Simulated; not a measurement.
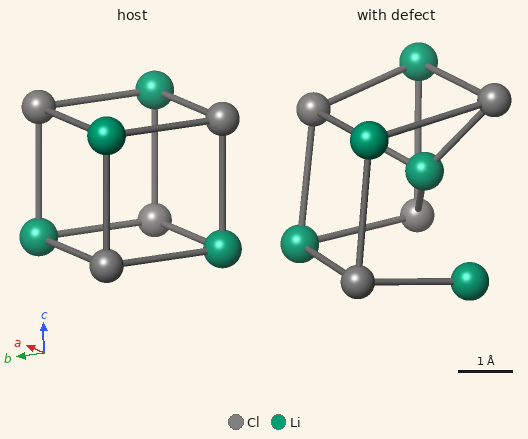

Left: perfect LiCl. Right: the same region with one point defect, after relaxing the atoms in a supercell of 64 sites. A ball-and-stick model of the atoms within 3.3 Å of one point, seen from a free direction.

Theory: DFT, PBEsol, PAW, plane waves. (plane-wave cutoff 420 eV; k-point mesh 1 × 1 × 1; mesh shifted by (0.25, 0.25, 0.25); collinear spin) Fermi-Dirac smearing of 0.01 eV. The axes drawn are those of the host's conventional cell.

What kind of defect was made?

Answer. An extra lithium atom is put between the host's atoms (an interstitial).

The charge state of the cell is 0.

What does the relaxation do around it?

Answer. The Li atom starts at a place that has, in the undisturbed host, about 2 Li at 1.79 to 1.80 Å, 2 Cl at 1.79 Å around it and ends with 3 Cl at 2.18 to 2.40 Å, 2 Li at 2.48 to 2.49 Å. Of the host's atoms, a lithium atom moves furthest from its site, by 0.89 Å. The Li atom itself moves about 0.57 Å from where it was put, the exact value depending on how a shift of the host is counted. The cell's net moment is 1.00 μB.

The PBEsol relaxation behind this (65 atoms in its input) took 26 s of wall time on one NVIDIA GB300 GPU, with 8 threads of Arm Neoverse V2. Launch command: `dft run in.yaml --threads 8 --pin off --max-ram 118750MiB --runs-dir r --events-out ev --progress --plain --backend cuda --devices 0,`. The machine was shared, so the time is rough. The program was a development build.
